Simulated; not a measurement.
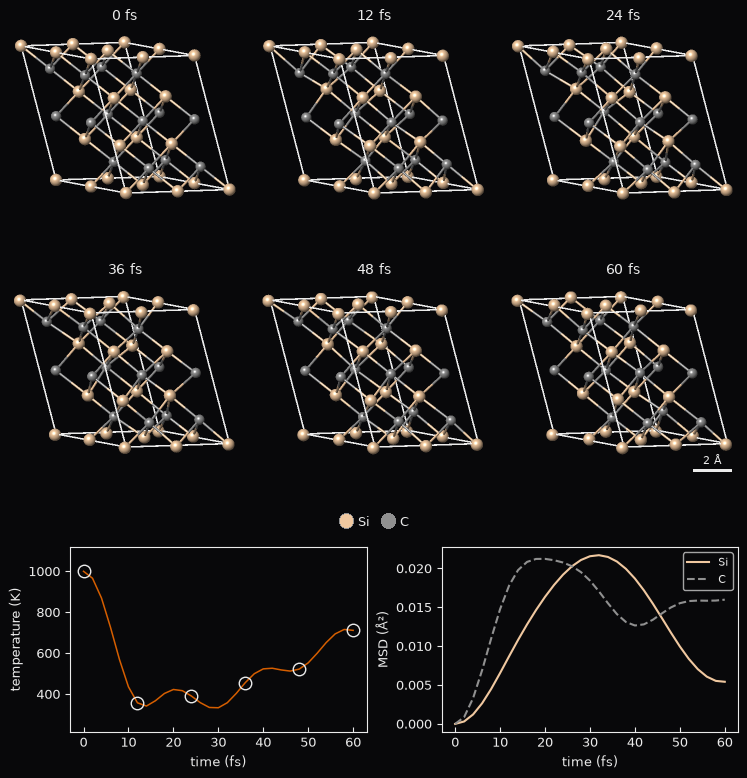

A Born-Oppenheimer molecular dynamics run of a 24-atom cell of SiC (built on the rocksalt type), 60 fs long. Frames and the history of the run. The picture is a ball-and-stick view of the reduced simulation cell, seen from a free direction. Bonds to atoms that aren't drawn are left out. Lengths and directions refer to the drawn axes.

All numbers below come from DFT, PBE, plane waves, PAW. Settings: plane-wave cutoff 420 eV; k-point mesh 4 × 4 × 2; Fermi-Dirac smearing 0.086 eV; Nosé-Hoover thermostat (NVT); set temperature 1000 K; time step 2 fs.

The input:
```yaml
crystal:
  lattice:
    - [0.0, 4.0277375898, 4.0277375898]
    - [4.0277375898, 0.0, 4.0277375898]
    - [6.0416063847, 6.0416063847, 0.0]
  atoms:
    - { symbol: Si, position: [0.0, 0.0, 0.0] }
    - { symbol: C, position: [0.25, 0.25, 0.1666666667] }
    - { symbol: Si, position: [0.0, 0.0, 0.3333333333] }
    - { symbol: C, position: [0.25, 0.25, 0.5] }
    - { symbol: Si, position: [0.0, 0.0, 0.6666666667] }
    - { symbol: C, position: [0.25, 0.25, 0.8333333333] }
    - { symbol: Si, position: [0.0, 0.5, 0.0] }
    - { symbol: C, position: [0.25, 0.75, 0.1666666667] }
    - { symbol: Si, position: [0.0, 0.5, 0.3333333333] }
    - { symbol: C, position: [0.25, 0.75, 0.5] }
    - { symbol: Si, position: [0.0, 0.5, 0.6666666667] }
    - { symbol: C, position: [0.25, 0.75, 0.8333333333] }
    - { symbol: Si, position: [0.5, 0.0, 0.0] }
    - { symbol: C, position: [0.75, 0.25, 0.1666666667] }
    - { symbol: Si, position: [0.5, 0.0, 0.3333333333] }
    - { symbol: C, position: [0.75, 0.25, 0.5] }
    - { symbol: Si, position: [0.5, 0.0, 0.6666666667] }
    - { symbol: C, position: [0.75, 0.25, 0.8333333333] }
    - { symbol: Si, position: [0.5, 0.5, 0.0] }
    - { symbol: C, position: [0.75, 0.75, 0.1666666667] }
    - { symbol: Si, position: [0.5, 0.5, 0.3333333333] }
    - { symbol: C, position: [0.75, 0.75, 0.5] }
    - { symbol: Si, position: [0.5, 0.5, 0.6666666667] }
    - { symbol: C, position: [0.75, 0.75, 0.8333333333] }
kpoints:
  mp_grid: { grid: [4, 4, 2] }
hamiltonian:
  xc: pbe
scf:
  occupations: { method: fermi_dirac, width: 0.086 }
md:
  ensemble: nvt_nose_hoover
  temperature: 1000
  timestep: 2.0
  n_steps: 30
  initial_velocities: maxwell_boltzmann
  seed: 5153
```

Command:
```bash
dft run input.yaml --threads 4 --pin off --max-ram 3686MiB --backend cpu --events-out ev --progress --plain --runs-dir out
```

Q: What do the frames and curves show?

A: Over the second half the temperature averages 536 K (spread ±113 K). That is still far from the set 1000 K: the thermostat hasn't settled it within this run. The potential energy is still drifting at the end, so the run hasn't reached equilibrium. The potential energy in the second half lies on average 63.5 meV per atom above the first frame. In the second half of the run the atoms are, in the root-mean-square, this far from where they began (common drift taken out): C 0.12 Å, Si 0.12 Å. The run lasts only 60 fs, too short to tell vibration from diffusion.

The run took 3.7 min on 4 threads of Arm Neoverse N1 (shared host), peak memory 0.8 GiB.
